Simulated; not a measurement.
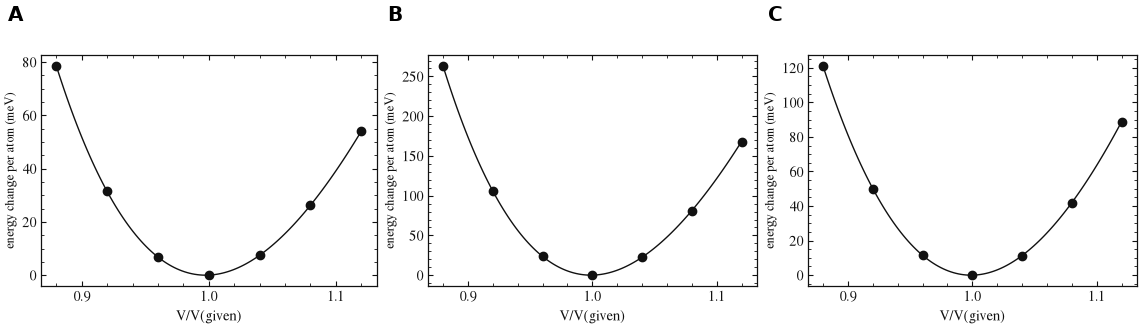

Each panel shows the energy change per atom against V/V(given) for one of these solids: Hf, Fm-3m (No. 225), 22.6 Å³/atom; Ir, Im-3m (No. 229), 15.1 Å³/atom; Se, P6/mmm (No. 191), 21.3 Å³/atom.

Computed with an electronic-structure code: plane-wave DFT, scalar-relativistic PAW made under PBE with cores redone for the functional, no dispersion; the given relaxed cell is scaled uniformly, energy at zero smearing counts from the unscaled cell, pressure at the given Fermi-Dirac smearing is positive in compression. Level: PBE, no spin polarisation.

Which panel belongs to which solid?

A is Se (energy change per atom from 0.00 meV to 78.54 meV, V0 21.2 Å³/atom, B0 67.5 GPa); B is Ir (energy change per atom from 0 meV to 263 meV, V0 15.04 Å³/atom, B0 307 GPa); C is Hf (energy change per atom from 0 meV to 121 meV, V0 22.56 Å³/atom, B0 101 GPa).

Timing: 21 timed runs behind this (PBE equation of state) needed 2.2 to 11 s of wall time each (median 3.9 s), on one thread of Intel Xeon Platinum 8259CL (Skylake/Cascade Lake). The hosts were shared with other jobs. The program was a development build.
